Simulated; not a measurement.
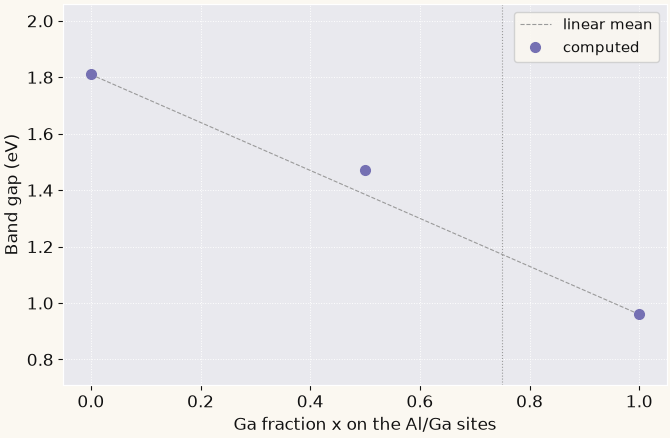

Band gap against composition for ordered alloys between AlAs (x = 0) and GaAs (x = 1) on the zincblende lattice, each cell relaxed with r2SCAN. Gaps are the smallest over the k points computed, and direct or indirect in the zone of each ordered cell. Computed with an electronic-structure code: r2SCAN, built-in PAW set, no spin polarisation, no spin-orbit coupling.

```csv
cell,x,atoms,space group,volume (Å³/atom),gap (eV),kind
AlAs,0.00,2,F-43m,22.88,1.81,indirect
AlGaAs2,0.50,4,P-4m2 (CuAu order),22.83,1.47,indirect
GaAs,1.00,2,F-43m,22.74,0.96,direct
```

Estimate the gap of AlGa3As4 (x = 0.75, 8 atoms, space group R3m).

Answer. The linear mean of the end compounds is 1.17 eV; the mean bowing of the other cells, −0.3 eV, turns it into 1.23 eV. The run gives 1.17 eV (direct), on the mean within 0.03 eV.

The end compounds differ in kind (AlAs indirect, GaAs direct), so a band edge changes place along the series and b mixes that crossover with true bowing. The end compounds differ by 0.2 % in lattice parameter (cube root of the volume). Small ordered cells aren't random alloys; their gaps depend on the ordering. Spin-orbit coupling is left out, which matters for As. The PAW data sets were made with another functional. LDA, GGA and most meta-GGA functionals understate gaps. AlGaAs2 and AlGa3As4: the cell was built by a generator and needn't be a form met in nature.

Timing: 4 timed runs behind this (r2SCAN single point; inputs of 2 to 8 atoms) needed 1.4 to 53 s of wall time each, on 2 to 4 threads of various AMD EPYC and Arm Neoverse processors (where recorded). Launch command of the longest: `dft run input.yaml --threads 2 --pin off --max-ram 29491MiB --backend cpu --events-out ev --progress --plain --runs-dir out`. Some hosts were shared, and the program was a development build.
